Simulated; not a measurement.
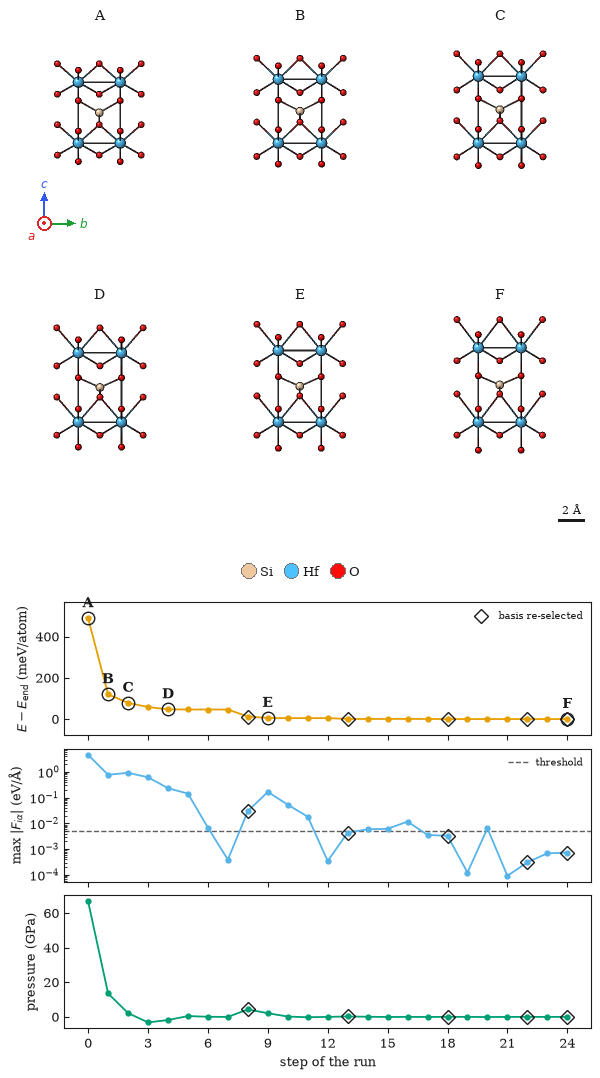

Frames of a relaxation of solid HfSiO4 (built on the tetragonal host type), marked on the history of the run. A ball-and-stick model of the cell of the calculation, seen along the a axis.

Level of theory: DFT, PBE, plane waves, PAW.

Input file:
```yaml
crystal:
  lattice:
    - [3.24750128, 0.0, 0.0]
    - [0.0, 3.24750128, 0.0]
    - [0.0, 0.0, 4.72049878]
  atoms:
    - { symbol: Si, position: [0.5, 0.5, 0.5] }
    - { symbol: Hf, position: [0.0, 0.0, 0.0] }
    - { symbol: O, position: [0.5, 0.0, 0.69720788] }
    - { symbol: O, position: [0.0, 0.5, 0.80279212] }
    - { symbol: O, position: [0.0, 0.5, 0.30279212] }
    - { symbol: O, position: [0.5, 0.0, 0.19720788] }
kpoints:
  mp_grid: { grid: [8, 8, 6] }
hamiltonian:
  xc: pbe
scf:
  occupations: { method: fermi_dirac, width: 0.02 }
relax:
  f_tol: 0.005
  cell: {}
```

Run as
```bash
dft run input.yaml --threads 2 --pin off --max-ram 29491MiB --backend cpu --events-out ev --progress --plain --runs-dir out
```

### What happens along the run?

The energy falls by 489 meV per atom in 19 accepted moves (24 points after the start). The largest force component goes from 4.6 to 0.00073 eV/Å. The pressure goes from 66.74 to 0.00 GPa. The SCF was repeated 5 times at an unchanged geometry on a basis and grid sized afresh for the cell, which shifted the energy by 34.0 meV per atom at most. The largest moves relative to the cell, 0.43 Å, are those of O3 and O5. O3 goes along −c. Si and Hf stay in place. The volume changes by +27.4 %, with a = b 3.248 → 3.316 Å (+2.1 %), c 4.720 → 5.769 Å (+22.2 %). Near-neighbour distances that change, for instance: Hf2–O3 2.163 → 2.738 Å, Si1–O4 2.163 → 2.501 Å, Hf2–O4 1.872 → 1.943 Å, Si1–O3 1.872 → 1.802 Å. Among the angles between lasting bonds that change: Hf2–O3–Hf2 97.3° → 74.5°, O3–Si1–O3 120.3° → 133.9°, Si1–O3–Si1 120.3° → 133.9°. The space group stays P-4m2 (No. 115). The run took 85 s on 2 threads of AMD EPYC 7R13 Processor (Zen 3), on a shared host, peak memory 0.55 GiB. Energy changes below include the shifts from bases selected anew. From step 0 to 1: O atoms move most (0.13 Å), volume +11.9 %, energy −369 meV per atom. From step 1 to 2: O atoms move most (0.04 Å), volume +4.1 %, energy −41.8 meV per atom. From step 2 to 4: O atoms move most (0.13 Å), volume +3.8 %, energy −31.2 meV per atom. From step 4 to 9: O atoms move most (0.03 Å), volume +1.9 %, energy −41.9 meV per atom. From step 9 to 24: O atoms move most (0.07 Å), volume +3.5 %, energy −5.4 meV per atom.
